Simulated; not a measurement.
# Ir8O13: what the fields show

Input

```
crystal:
  lattice:
    - [0.073798, 0.00266, 6.096673]
    - [4.508902, 4.496789, 0.054447]
    - [-4.44369, 4.431576, -0.050659]
  atoms:
    - { symbol: Ir, position: [0.0186313614, 0.9955718265, 0.0199790232] }
    - { symbol: Ir, position: [0.4684495717, 0.0431967972, 0.023961798] }
    - { symbol: Ir, position: [0.011719683, 0.4980014073, 0.5039692003] }
    - { symbol: Ir, position: [0.4775425256, 0.4953946029, 0.4735475059] }
    - { symbol: Ir, position: [0.2940782459, 0.4671452592, 0.051661671] }
    - { symbol: Ir, position: [0.7507776335, 0.504622167, 0.9994146904] }
    - { symbol: Ir, position: [0.2431045267, 0.0002012085, 0.4207645454] }
    - { symbol: Ir, position: [0.7437015475, 0.9990262439, 0.5073404783] }
    - { symbol: O, position: [0.0174021658, 0.3035431278, 0.0240831123] }
    - { symbol: O, position: [0.0044362237, 0.8056786934, 0.4860648827] }
    - { symbol: O, position: [0.489386518, 0.8039307119, 0.4697867255] }
    - { symbol: O, position: [0.7497067241, 0.497335983, 0.3040017543] }
    - { symbol: O, position: [0.2452118976, 0.0070861692, 0.8154925648] }
    - { symbol: O, position: [0.7398084521, 0.0104026729, 0.8219121355] }
    - { symbol: O, position: [0.0270562832, 0.6856173047, 0.0281349894] }
    - { symbol: O, position: [0.5004725699, 0.6875171541, 0.0056543384] }
    - { symbol: O, position: [0.9987267093, 0.1934581933, 0.4909133552] }
    - { symbol: O, position: [0.4840682242, 0.1903319942, 0.4844377869] }
    - { symbol: O, position: [0.2580757164, 0.4967396684, 0.6932890569] }
    - { symbol: O, position: [0.7429993911, 0.4954820859, 0.6908535367] }
    - { symbol: O, position: [0.7432921893, 0.0133716461, 0.2001423261] }
basis:
  ecutwfc: 420
kpoints:
  mp_grid: { grid: [5, 5, 5] }
hamiltonian:
  xc: pbe
scf:
  occupations: { method: gaussian, width: 0.1 }
  n_extra_bands: 10
output:
  forces: true
  stress: true
  eigenvalues: true
  populations: true
  dos:
    method: { smearing: { sigma: 0.1, scheme: gaussian } }
    projected: true
    de: 0.02
  write_density: true
  write_potential: true
  elf: true
  volumetric_format: npy
```

Launched as:

```sh
dft run input.yaml --threads 4 --pin off --max-ram 9216MiB --backend cpu --events-out ev --progress --plain --runs-dir out
```

Below, planes, directions and counts refer to the conventional cell (a = 6.10 Å, b = 6.28 Å, c = 6.37 Å, α = 89.84°, β = 89.00°, γ = 89.06°).

Space group P1; a generated structure, not necessarily the stable one; not relaxed (largest force 0.4 eV/Å); computed without spin polarisation.

Computed with an electronic-structure code, DFT PBE, scalar-relativistic, plane waves, PAW.

In a PAW calculation such maps are meaningful between the atoms, not at the nuclei.

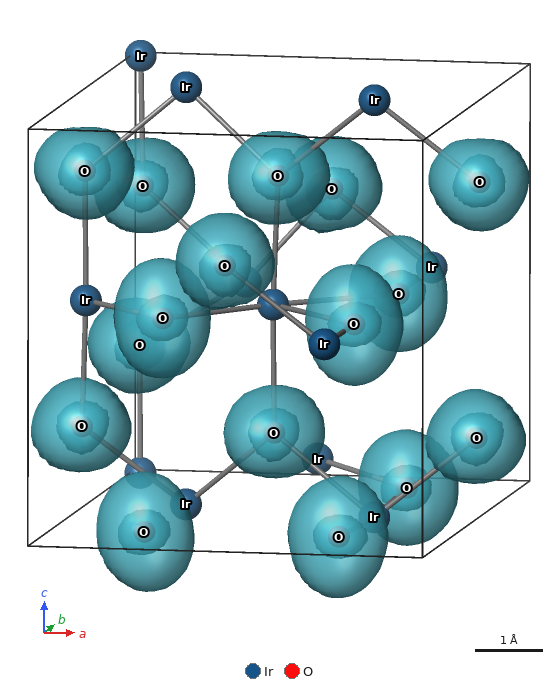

Figure 1. Isosurface of the electron localisation function at 0.7 (cyan), seen slightly off an axis. Core shells and regions of very low density are left out. Sticks mark near contacts.

**Identify the bonds, lone pairs and shells in this picture.**

The surface consists of 13 regions wrapped around O (the valence shell of each), counted in one cell of 21 atoms. Any copies at cell faces, edges or corners count once. Along the contacts the grid gives the following. Ir–O (1.89 Å): the ELF peaks at about 0.80 in the valence shell of O, 0.6 Å from its nucleus, and is about 0.25 at the midpoint (no shared electron pair shows on this line). Ir–O (1.93 Å): the ELF peaks at about 0.85 in the valence shell of O, 0.6 Å from its nucleus, and is about 0.20 at the midpoint; no shared electron pair shows on this line.

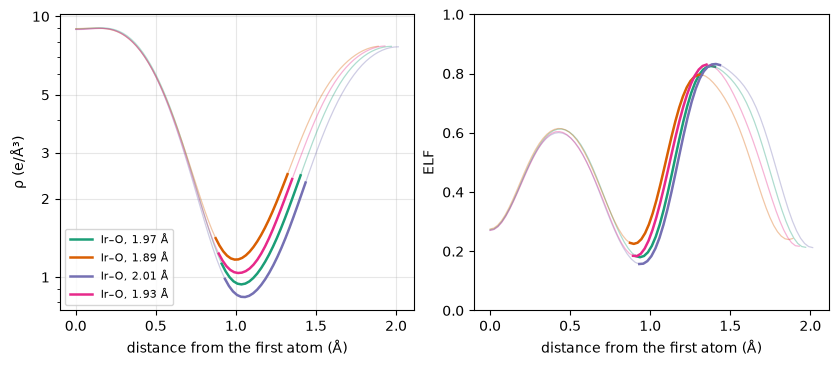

Figure 2. Valence pseudo-density and electron localisation function along straight lines between neighbouring atoms. Thin, pale parts lie inside the atomic spheres.

**Compare the contacts.**

Ir–O (1.97 Å): the density is about 0.96 e/Å³ at the midpoint; the ELF peaks at about 0.85 in the valence shell of O, 0.6 Å from its nucleus, and is about 0.20 at the midpoint (no localised pair shows between them).
Ir–O (1.89 Å): the density is about 1.2 e/Å³ at the midpoint; the ELF peaks at about 0.80 in the valence shell of O, 0.6 Å from its nucleus, and is about 0.25 at the midpoint: no shared electron pair shows on this line.
Ir–O (2.01 Å): ρ is about 0.85 e/Å³ halfway; the ELF peaks at about 0.85 in the valence shell of O, 0.6 Å from its nucleus, and is about 0.20 at the midpoint: no shared electron pair shows on this line.
Ir–O (1.93 Å): ρ at the midpoint is about 1.1 e/Å³; the ELF peaks at about 0.85 in the valence shell of O, 0.6 Å from its nucleus, and is about 0.20 at the midpoint: no localised pair shows between them.

**Does the calculation give a band gap?**

It has no gap at the Fermi level in this calculation; for some compounds with open d or f shells that is a failure of the functional, or of the magnetic order tried, and not a property.

The PBE single point behind this (21 atoms in its input) needed 93 s of wall time on 4 threads of Intel Xeon Platinum 8259CL (Skylake/Cascade Lake), with a peak memory of 1.9 GiB. The host was shared, so the time is rough. The program was a development build.
